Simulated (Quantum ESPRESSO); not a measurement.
**Au: 7 runs along one coordinate**

System: Au (Pm-3m, 1 atom in the cell).
Method: Kohn-Sham DFT of a periodic cell, PBE, SSSP 1.3 efficiency PBE, no spin polarisation (Quantum ESPRESSO 7.5).

The 7 runs differ only in the geometry, by an even scaling of the cell at fixed fractional positions. The structure was built on a prototype by a generator; it need not be a known phase.

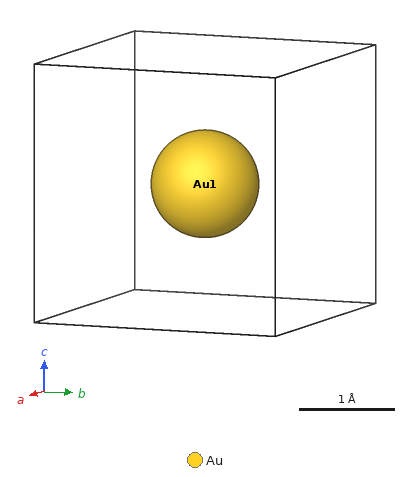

Figure 1. The structure of run 4 (ball-and-stick view of the cell of the calculation, seen slightly off an axis; atoms are numbered from 1 in the order of the input).

**Input of run 4**
```
&CONTROL
  calculation = 'scf'
  prefix = 'pwscf'
  outdir = './tmp'
  pseudo_dir = './pseudo'
  tprnfor = .true.
  tstress = .true.
  disk_io = 'nowf'
/
&SYSTEM
  ibrav = 0
  nat = 1
  ntyp = 1
  ecutwfc = 60
  nbnd = 16
  occupations = 'smearing'
  smearing = 'fd'
  degauss = 0.00367493
/
&ELECTRONS
  conv_thr = 2d-10
  electron_maxstep = 120
  mixing_beta = 0.5
/
ATOMIC_SPECIES
Au   196.9666 Au_ONCV_PBE-1.0.oncvpsp.upf
CELL_PARAMETERS angstrom
   2.7484100000    0.0000000000    0.0000000000
   0.0000000000    2.7484100000    0.0000000000
   0.0000000000    0.0000000000    2.7484100000
ATOMIC_POSITIONS crystal
Au     0.5000000000    0.5000000000    0.5000000000
K_POINTS automatic
10 10 10 0 0 0
```

Command:
```bash
OMP_NUM_THREADS=1 pw.x -in pw.in > pw.out
```

Run 6 differs from it as follows:
```diff
-   2.7484100000    0.0000000000    0.0000000000
-   0.0000000000    2.7484100000    0.0000000000
-   0.0000000000    0.0000000000    2.7484100000
+   2.7845774371    0.0000000000    0.0000000000
+   0.0000000000    2.7845774371    0.0000000000
+   0.0000000000    0.0000000000    2.7845774371
```

**Results, with one run withheld**

| run | volume per atom (Å³) | free energy per atom, from the lowest run given (meV) | pressure (GPa) |
| --- | --- | --- | --- |
| 1 | 19.515 | 24.97 | 7.02 |
| 2 | 19.930 | 10.17 | 4.31 |
| 3 | 20.346 | 2.06 | 1.86 |
| 4 | 20.761 | 0.00 | −0.37 |
| 5 | 21.176 | 3.38 | −2.34 |
| 6 | 21.591 | ? | ? |
| 7 | 22.006 | 23.99 | −5.59 |

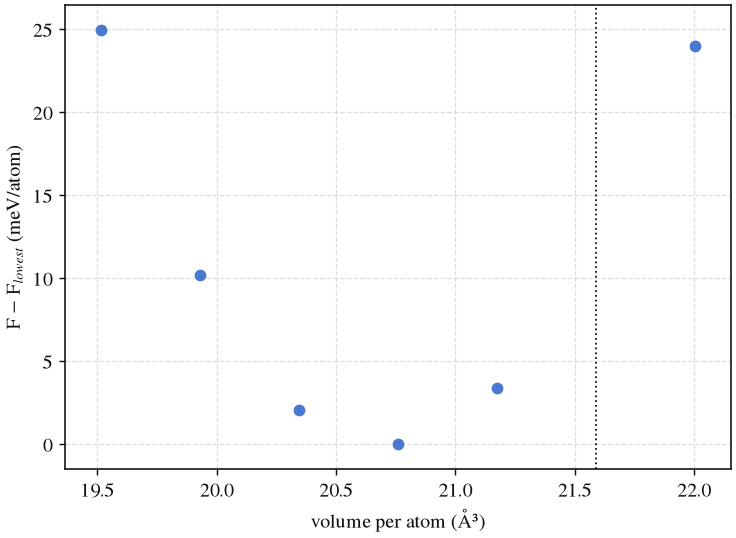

Figure 2. Free energy per atom of the runs given; the dotted line marks run 6.

Estimate the energy of run 6 from the others.

A cubic polynomial in V^(−2/3) (the Birch–Murnaghan form), fitted to the 6 runs given, misses them by at most 0.02 meV per atom. With x = V^(−2/3) − 0.13309 Å⁻², it reads F = 0.1539 + 804.27 x + 8.7222e+05 x² + 1.8614e+06 x³ (meV per atom). At run 6 it gives 11.52 meV per atom, and the run itself gives 11.59. The slope of the fit gives a pressure −dF/dV of −4.01 GPa there, and the run prints −4.08 GPa. The two needn't agree exactly: the fit is approximate, and the printed stress carries an error of its own. The fit has its minimum at 20.704 Å³ per atom, where V d²F/dV² gives 105 GPa: the bulk modulus at this level, since symmetry fixes the shape and the positions.

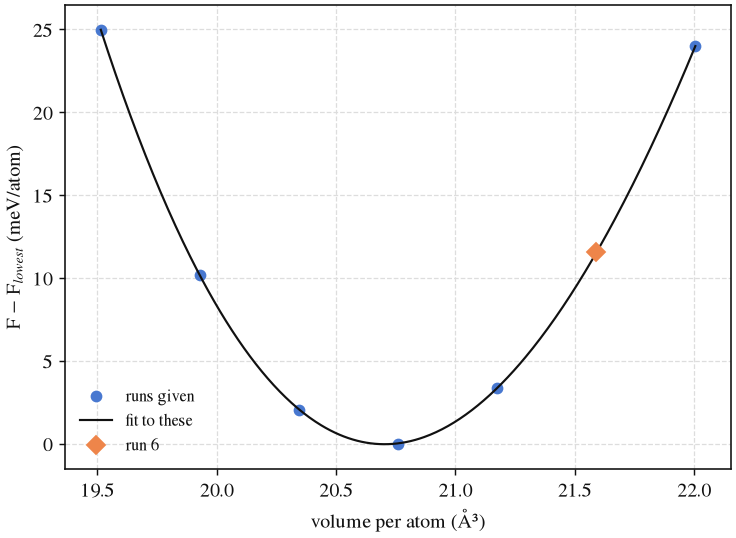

Figure 3. The fit and the withheld run.

**Some lines of the output (run 6)**
```
[...]
     unit-cell volume          =     145.7050 (a.u.)^3
     number of k points=    56  Fermi-Dirac smearing, width (Ry)=  0.0037
     total energy              =    -274.65473284 Ry
     total energy              =    -274.65672386 Ry
     total energy              =    -274.65684002 Ry
     total energy              =    -274.65685104 Ry
     total energy              =    -274.65685149 Ry
     total energy              =    -274.65685160 Ry
     the Fermi energy is    14.5802 ev
!    total energy              =    -274.65685160 Ry
     The total energy is F=E-TS. E is the sum of the following terms:
     Computing stress (Cartesian axis) and pressure
          total   stress  (Ry/bohr**3)                   (kbar)     P=      -40.76
```

Notes: Spin–orbit coupling is left out, which matters for Au.

Timing: 7 timed runs behind this (PBE single point) took 9.6 to 15 s of wall time each (median 10 s), on one thread of Arm Neoverse V1. The hosts were shared, so the times are rough.
